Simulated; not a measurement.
# Run report: LaS, geometry relaxation (part 1 of 2)

- system: LaS (Fm-3m, 2 atoms in the cell)
- method: DFT PBE, scalar-relativistic, plane waves, PAW, no spin polarisation

The structure was built on a prototype by a generator; it need not be a known phase.

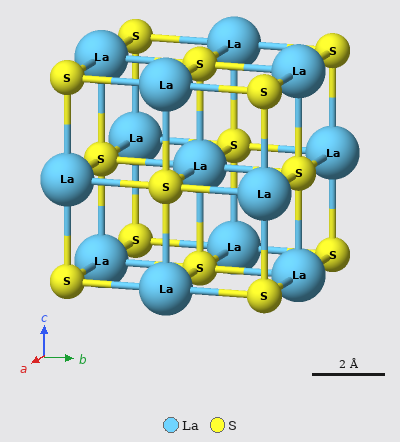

**Figure 1.** The input geometry (ball-and-stick view of the cell 4 times as large as that of the calculation, set on its symmetry axes, seen slightly off an axis).

## Input file
```yaml
crystal:
  lattice:
    - [0.0, 2.9210009391, 2.9210009391]
    - [2.9210009391, 0.0, 2.9210009391]
    - [2.9210009391, 2.9210009391, 0.0]
  atoms:
    - { symbol: La, position: [0.5, 0.5, 0.5] }
    - { symbol: S, position: [0.0, 0.0, 0.0] }
basis:
  ecutwfc: 420
kpoints:
  mp_grid: { grid: [12, 12, 12] }
hamiltonian:
  xc: pbe
scf:
  occupations: { method: gaussian, width: 0.1 }
output:
  forces: true
  stress: true
  eigenvalues: true
  write_density: true
  write_potential: true
  elf: true
  volumetric_format: npy
relax:
  adjacent_minimum: "off"
  f_tol: 0.005
  max_steps: 80
  cell: { stress_tol: 0.05 }
```

Machine: 2 threads of Arm Neoverse V1, 24 GiB of memory available, shared host.

Launched with:
```bash
dft run input.yaml --threads 2 --pin off --max-ram 5632MiB --backend cpu --events-out ev --progress --plain --runs-dir out
```

## The program's output
```
Engine: dft, aarch64-unknown-linux-gnu
Pseudopotentials: kind: paw
Pseudopotential: La, paw, valence charge 11, recommended cutoff 420 eV (normal), La.paw
Pseudopotential: S, paw, valence charge 6, recommended cutoff 420 eV (normal), S.paw
Functional definition: PBE
  parameter kappa = 0.804
  parameter beta = 0.06672455060314922
  exchange = pbe_x(kappa = kappa, mu = beta*pi^2/3)
  correlation = pbe_c(beta = beta)
Crystal: 2 atoms, lattice volume = 49.845 Å³
Basis set: ecut = 420 eV, 941 PW (Γ), exchange–correlation on 60×60×60 points (8 copies of the dense FFT grid, shifted against one another)
Bands: 13, of which v1, the nominal top of the filled ones, is band 9 counted from 1 (8 counted from 0)
Symmetry: 48 space group operations
Space group: Fm-3m (ITA 225), of the structure as read, at distance tolerance 3.7e-5 Å
k-points: 72 of 1728
Non-local potential: La, projectors of the file, l = 0: 3, l = 1: 2, l = 2: 2, l = 3: 3
Non-local potential: S, projectors of the file, l = 0: 2, l = 1: 2, l = 2: 2
PAW form: soft (Blöchl's): semilocal exchange-correlation on the pseudo side does not see the compensation charge
PAW one-centre angular grid: La, 590 points (default); XC on 64 Gauss nodes
PAW one-centre angular grid: S, 110 points (default); XC on 64 Gauss nodes
Initial density: superposition of atomic densities (neutral atoms: chi_scale 0, normalization atom), corrected by the library's trained network
Initial wavefunctions: pseudopotential atomic-orbital guess
Functional: x = pbe(κ = 0.804, μ = 0.2195149727645171), c = pbe(β = 0.06672455060314922)
SCF iter   1: F=—  HF=-7156.500164 eV  |F-HF|=—  |Δ(HF+E_count)|=         —  Δρ=1.25e-3  dr2=5.96e-4  ethr=1.77e-3  ⟨swp⟩=4.3  Hψ=4672  notcnv=0
preconditioner: auto → Kerker (q_TF=auto, 2.280 Å⁻¹)  [metal: Δε(μ)=0.050 eV  Ē_g=11.732 eV  σ=0.100 eV  W_gap=0.26  n_scr=14 (ndim 8)  ℏωp=20.4 eV  f_vac=0.000  D(μ)=0.96/eV (n_scr^D=8)]
SCF iter   2: F=—  HF=-7156.499196 eV  |F-HF|=—  |Δ(HF+E_count)|=   9.68e-4  Δρ=6.38e-4  dr2=1.47e-4  ethr=3.51e-6  ⟨swp⟩=2.0  Hψ=1931  notcnv=0
SCF iter   3: F=—  HF=-7156.499294 eV  |F-HF|=—  |Δ(HF+E_count)|=   9.77e-5  Δρ=1.60e-4  dr2=1.10e-5  ethr=8.64e-7  ⟨swp⟩=3.0  Hψ=1555  notcnv=0
SCF iter   4: F=—  HF=-7156.499303 eV  |F-HF|=—  |Δ(HF+E_count)|=   8.69e-6  Δρ=6.51e-5  dr2=2.22e-6  ethr=6.48e-8  ⟨swp⟩=2.5  Hψ=1539  notcnv=0
iter 5 did not close the SCF: its close was put off for the readings that it lacked (scf_convergence_deferred on its scf_iter line)
SCF iter   5: F=-7156.499304 eV  HF=-7156.499304 eV  |F-HF|=6.27e-8  |Δ(HF+E_count)|=   1.12e-6  Δρ=1.46e-5  dr2=8.22e-8  ethr=1.31e-8  ⟨swp⟩=2.7  Hψ=1468  notcnv=0
SCF iter   6: F=-7156.499304 eV  HF=-7156.499304 eV  |F-HF|=3.62e-9  |Δ(HF+E_count)|=   6.74e-8  Δρ=3.05e-6  dr2=4.24e-9  ethr=4.83e-10  ⟨swp⟩=6.7  Hψ=5621  notcnv=0
SCF 1 converged in 6 iterations: F = -7156.499304 eV  dr2 = 4.24e-9
  greatest PAW one-centre occupation: 0.971 electrons in one spin orbital (limit 2), on the La atom at site 0 (counted from 0), in its partial waves of l = 0
relax step   1: F+E_penalty+E_count = -7156.49930389 eV  Δ(F+E_penalty+E_count) = +0.000e0 eV  max|allowed force component| = 6.508e-30 eV/Å  Δτ_max = 0.0000 Å  P = +1.730 GPa  Ω = 49.845 Å³  (6 SCF iters, dr2 threshold 1.00e-7 eV, accepted)
Crystal: 2 atoms, lattice volume = 52.213 Å³
Basis set: ecut = 420 eV, 965 PW (Γ), exchange–correlation on 60×60×60 points (8 copies of the dense FFT grid, shifted against one another)
Initial density: handed on by an earlier stage of this run
Initial wavefunctions: those handed on with the density
iter 1 solved again at ethr=2.78e-6 eV; its pass at ethr=3.10e-3 eV (dr2=4.73e-4 eV) is discarded
SCF iter   1: F=—  HF=-7156.496491 eV  |F-HF|=—  |Δ(HF+E_count)|=         —  Δρ=1.02e-3  dr2=4.35e-4  ethr=2.78e-6  ⟨swp⟩=2.1  Hψ=9041  notcnv=0
preconditioner: auto → Kerker (q_TF=auto, 2.263 Å⁻¹)  [metal: Δε(μ)=0.064 eV  Ē_g=11.599 eV  σ=0.100 eV  W_gap=0.33  n_scr=14 (ndim 8)  ℏωp=19.9 eV  f_vac=0.000  D(μ)=1.06/eV (n_scr^D=8)]
SCF iter   2: F=—  HF=-7156.496433 eV  |F-HF|=—  |Δ(HF+E_count)|=   5.82e-5  Δρ=6.32e-4  dr2=1.89e-4  ethr=2.56e-6  ⟨swp⟩=1.0  Hψ=936  notcnv=0
SCF iter   3: F=—  HF=-7156.496422 eV  |F-HF|=—  |Δ(HF+E_count)|=   1.08e-5  Δρ=1.13e-4  dr2=1.18e-5  ethr=1.11e-6  ⟨swp⟩=2.0  Hψ=1117  notcnv=0
SCF iter   4: F=—  HF=-7156.496424 eV  |F-HF|=—  |Δ(HF+E_count)|=   1.53e-6  Δρ=1.84e-5  dr2=2.34e-7  ethr=6.93e-8  ⟨swp⟩=2.4  Hψ=1609  notcnv=0
SCF iter   5: F=-7156.496424 eV  HF=-7156.496424 eV  |F-HF|=3.82e-9  |Δ(HF+E_count)|=   1.09e-7  Δρ=7.40e-6  dr2=2.42e-8  ethr=1.18e-9  ⟨swp⟩=9.2  Hψ=7112  notcnv=0
SCF 2 converged in 5 iterations: F = -7156.496424 eV  dr2 = 2.42e-8
relax step   2: F+E_penalty+E_count = -7156.49642365 eV  Δ(F+E_penalty+E_count) = +2.880e-3 eV  max|allowed force component| = 2.860e-30 eV/Å  Δτ_max = 0.0000 Å  P = -1.953 GPa  Ω = 52.213 Å³  energy of the carried Pulay correction = -7.426e-5 eV  (5 SCF iters, dr2 threshold 2.00e-7 eV, rejected (line search))
Crystal: 2 atoms, lattice volume = 50.930 Å³
iter 1 solved again at ethr=7.28e-7 eV; its pass at ethr=3.10e-3 eV (dr2=1.24e-4 eV) is discarded
SCF iter   1: F=—  HF=-7156.504776 eV  |F-HF|=—  |Δ(HF+E_count)|=         —  Δρ=5.49e-4  dr2=1.21e-4  ethr=7.28e-7  ⟨swp⟩=2.0  Hψ=8821  notcnv=0
preconditioner: auto → Kerker (q_TF=auto, 2.272 Å⁻¹)  [metal: Δε(μ)=0.057 eV  Ē_g=11.663 eV  σ=0.100 eV  W_gap=0.30  n_scr=14 (ndim 8)  ℏωp=20.2 eV  f_vac=0.000  D(μ)=1.01/eV (n_scr^D=8)]
SCF iter   2: F=—  HF=-7156.504758 eV  |F-HF|=—  |Δ(HF+E_count)|=   1.88e-5  Δρ=3.39e-4  dr2=5.17e-5  ethr=7.14e-7  ⟨swp⟩=1.0  Hψ=936  notcnv=0
SCF iter   3: F=—  HF=-7156.504753 eV  |F-HF|=—  |Δ(HF+E_count)|=   4.84e-6  Δρ=5.87e-5  dr2=3.03e-6  ethr=3.04e-7  ⟨swp⟩=2.0  Hψ=1132  notcnv=0
SCF iter   4: F=—  HF=-7156.504753 eV  |F-HF|=—  |Δ(HF+E_count)|=   3.22e-7  Δρ=1.05e-5  dr2=8.55e-8  ethr=1.78e-8  ⟨swp⟩=2.4  Hψ=1615  notcnv=0
SCF iter   5: F=—  HF=-7156.504753 eV  |F-HF|=—  |Δ(HF+E_count)|=   4.42e-7  Δρ=3.90e-6  dr2=6.30e-9  ethr=5.03e-10  ⟨swp⟩=2.0  Hψ=1290  notcnv=0
SCF iter   6: F=—  HF=-7156.504753 eV  |F-HF|=—  |Δ(HF+E_count)|=   3.79e-9  Δρ=1.09e-6  dr2=5.75e-10  ethr=3.71e-11  ⟨swp⟩=2.0  Hψ=1344  notcnv=0
SCF iter   7: F=-7156.504753 eV  HF=-7156.504753 eV  |F-HF|=5.46e-12  |Δ(HF+E_count)|=  5.79e-10  Δρ=2.00e-7  dr2=1.92e-11  ethr=1.00e-12  ⟨swp⟩=5.0  Hψ=4528  notcnv=0
SCF 3 converged in 7 iterations: F = -7156.504753 eV  dr2 = 1.92e-11
relax step   3: F+E_penalty+E_count = -7156.50475267 eV  Δ(F+E_penalty+E_count) = -5.449e-3 eV  max|allowed force component| = 4.503e-30 eV/Å  Δτ_max = 0.0000 Å  P = -0.075 GPa  Ω = 50.930 Å³  energy of the carried Pulay correction = -3.446e-5 eV  (7 SCF iters, accepted)
Crystal: 2 atoms, lattice volume = 50.884 Å³
iter 1 solved again at ethr=9.44e-10 eV; its pass at ethr=3.10e-3 eV (dr2=1.61e-7 eV) is discarded
SCF iter   1: F=—  HF=-7156.504767 eV  |F-HF|=—  |Δ(HF+E_count)|=         —  Δρ=1.99e-5  dr2=1.57e-7  ethr=9.44e-10  ⟨swp⟩=3.1  Hψ=8655  notcnv=0
preconditioner: auto → Kerker (q_TF=auto, 2.273 Å⁻¹)  [metal: Δε(μ)=0.057 eV  Ē_g=11.664 eV  σ=0.100 eV  W_gap=0.30  n_scr=14 (ndim 8)  ℏωp=20.2 eV  f_vac=0.000  D(μ)=1.01/eV (n_scr^D=8)]
SCF iter   2: F=—  HF=-7156.504765 eV  |F-HF|=—  |Δ(HF+E_count)|=   1.76e-6  Δρ=1.23e-5  dr2=6.86e-8  ethr=9.24e-10  ⟨swp⟩=1.0  Hψ=936  notcnv=0
SCF iter   3: F=-7156.504765 eV  HF=-7156.504765 eV  |F-HF|=9.82e-11  |Δ(HF+E_count)|=   3.34e-9  Δρ=2.16e-6  dr2=4.05e-9  ethr=8.30e-11  ⟨swp⟩=6.0  Hψ=5010  notcnv=0
SCF 4 converged in 3 iterations: F = -7156.504765 eV  dr2 = 4.05e-9
relax step   4: F+E_penalty+E_count = -7156.50476531 eV  Δ(F+E_penalty+E_count) = -1.264e-5 eV  max|allowed force component| = 4.240e-30 eV/Å  Δτ_max = 0.0000 Å  P = -0.003 GPa  Ω = 50.884 Å³  energy of the carried Pulay correction = -3.301e-5 eV  (3 SCF iters, dr2 threshold 1.41e-8 eV, accepted)
Initial wavefunctions: pseudopotential atomic-orbital guess (no wavefunctions were taken with the density)
iter 1 solved again at ethr=9.51e-8 eV; its pass at ethr=3.10e-3 eV (dr2=1.62e-5 eV) is discarded
SCF iter   1: F=—  HF=-7156.504800 eV  |F-HF|=—  |Δ(HF+E_count)|=         —  Δρ=6.41e-6  dr2=6.22e-9  ethr=9.51e-8  ⟨swp⟩=3.0  Hψ=7882  notcnv=0
SCF iter   2: F=—  HF=-7156.504798 eV  |F-HF|=—  |Δ(HF+E_count)|=   1.66e-6  Δρ=3.76e-6  dr2=2.68e-9  ethr=3.66e-11  ⟨swp⟩=2.0  Hψ=1538  notcnv=0
SCF iter   3: F=—  HF=-7156.504798 eV  |F-HF|=—  |Δ(HF+E_count)|=   5.56e-9  Δρ=5.78e-7  dr2=1.73e-10  ethr=1.58e-11  ⟨swp⟩=2.0  Hψ=1550  notcnv=0
SCF iter   4: F=—  HF=-7156.504798 eV  |F-HF|=—  |Δ(HF+E_count)|=  6.55e-11  Δρ=2.36e-7  dr2=3.57e-11  ethr=1.02e-12  ⟨swp⟩=2.2  Hψ=1257  notcnv=0
SCF iter   5: F=-7156.504798 eV  HF=-7156.504798 eV  |F-HF|=9.09e-13  |Δ(HF+E_count)|=  1.73e-11  Δρ=4.93e-8  dr2=1.28e-12  ethr=1.00e-12  ⟨swp⟩=5.8  Hψ=3753  notcnv=0
SCF 5 converged in 5 iterations: F = -7156.504798 eV  dr2 = 1.28e-12
relax step   5: F+E_penalty+E_count = -7156.50479802 eV  Δ(F+E_penalty+E_count) = -3.271e-5 eV  max|allowed force component| = 7.248e-30 eV/Å  Δτ_max = 0.0000 Å  P = -0.003 GPa  Ω = 50.884 Å³  stress off target by 2.70e-3 GPa  SCF on the basis re-selected at this cell (its energy is not comparable with the rows above)  (5 SCF iters)
```

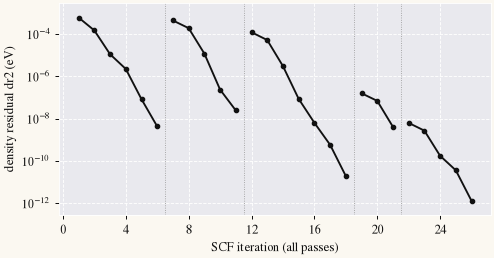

**Figure 2.** Convergence of the self-consistent field: density residual dr2 against the SCF iteration. The dotted lines part the SCF passes of the relaxation: geometry steps, rejected trials and re-solves on a re-selected basis. The 5 passes take 3 to 7 iterations each, 26 in all.

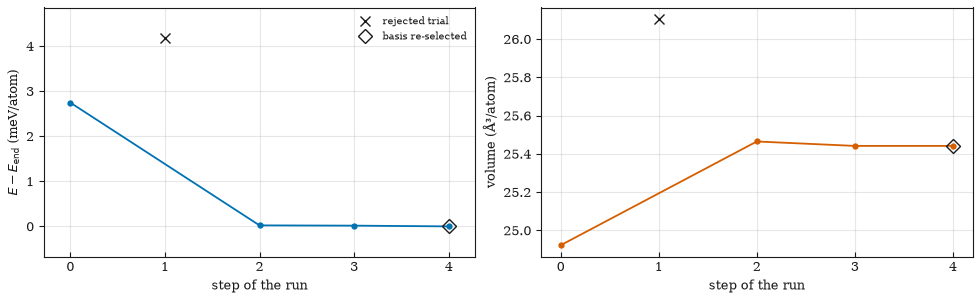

**Figure 3.** Progress of the relaxation, step by step (the first geometry is step 0 here and step 1 in the log).

Timing: the PBE cell relaxation behind this (2 atoms in its input) took 8.6 s on 2 threads of Arm Neoverse V1. The machine was shared with other jobs. The program was a development build.
